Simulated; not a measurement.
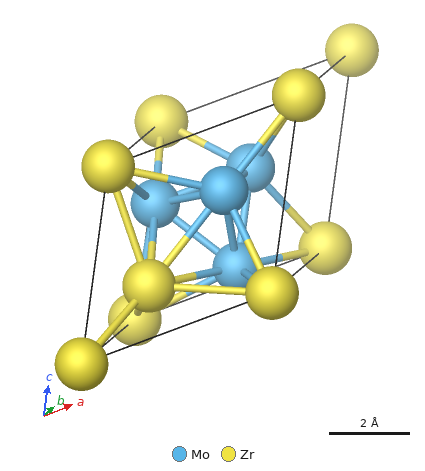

Ball-and-stick drawing of the structure, looking slightly off an axis. Thin lines show the simulation cell, with boundary atoms drawn in all their periodic places.

```yaml
crystal:
  lattice:
    - [0.00000, 3.69468, 3.69468]
    - [3.69468, 0.00000, 3.69468]
    - [3.69468, 3.69468, 0.00000]
  atoms:
    - { symbol: Mo, position: [0.62500, 0.62500, 0.62500] }
    - { symbol: Mo, position: [0.12500, 0.62500, 0.62500] }
    - { symbol: Mo, position: [0.62500, 0.62500, 0.12500] }
    - { symbol: Mo, position: [0.62500, 0.12500, 0.62500] }
    - { symbol: Zr, position: [0.00000, 0.00000, 0.00000] }
    - { symbol: Zr, position: [0.25000, 0.25000, 0.25000] }
```

Computed with an electronic-structure code, DFT, PAW plane waves, PBE. Settings: wavefunction cutoff 420 eV, the zone sampled with 8×8×8 points, Fermi-Dirac smearing of 0.1 eV, no spin polarisation. The pressure of the cell is 20 GPa.

List the Bader charges.

Zr +1.25 e; Mo -0.62 e.

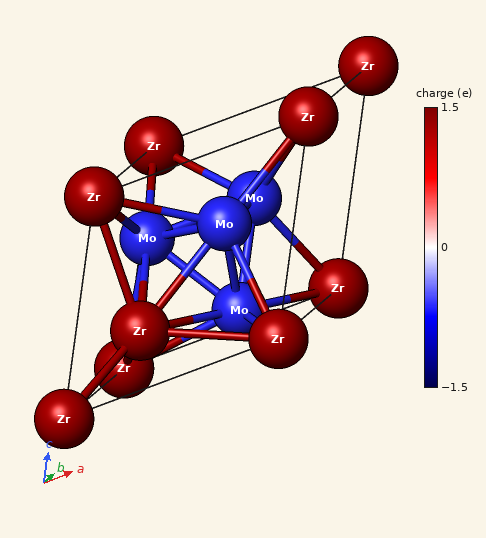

The atoms coloured by those charges.

Note that this is a generated cell, made by putting these elements into a known structure type (the compound may or may not exist in this form), and that it hasn't been relaxed. It was run through an electronic-structure code as a DFT input.

At this level of theory the cell isn't at rest (compressed, at 20 GPa), so its distances can differ from those at equilibrium, the more so the softer the solid.

Timing: the run behind this (6 atoms in its input) took 43 s on one thread (processor not recorded). The program was a development build.
